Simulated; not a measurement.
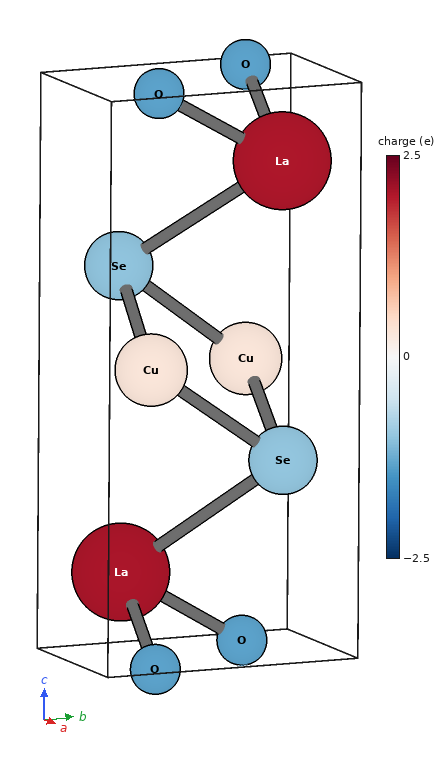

This ball-and-stick model is shown slightly off an axis. The edges of the simulation cell are marked. The atoms of this LaCuSeO cell are coloured by their Bader charge.

Computational set-up: DFT, PAW plane waves, r2SCAN+U, a cutoff energy of 500 eV, 5×5×2 k-mesh, Fermi-Dirac smearing of 0.11 eV, U_eff = 6.99 eV on Cu d, collinear spins.

**Summarise the charge transfer.**

Most positive: La; most negative: O. Charges: about La +2.0 e; Cu +0.3 e; Se -1.0 e; O -1.3 e.

Where the cell comes from: a known structure type with the cell strained and the atoms shaken on purpose. No relaxation was applied. It went into a calculation with the program.

At this level of theory the cell isn't at rest (compressed, at 7 GPa and force components up to 1.1 eV/Å), so its distances can differ from those at equilibrium, the more so the softer the solid.

Cost: the run behind this (8 atoms in its input) took 1.7 min of wall time on one thread (processor not recorded). The program was a development build.
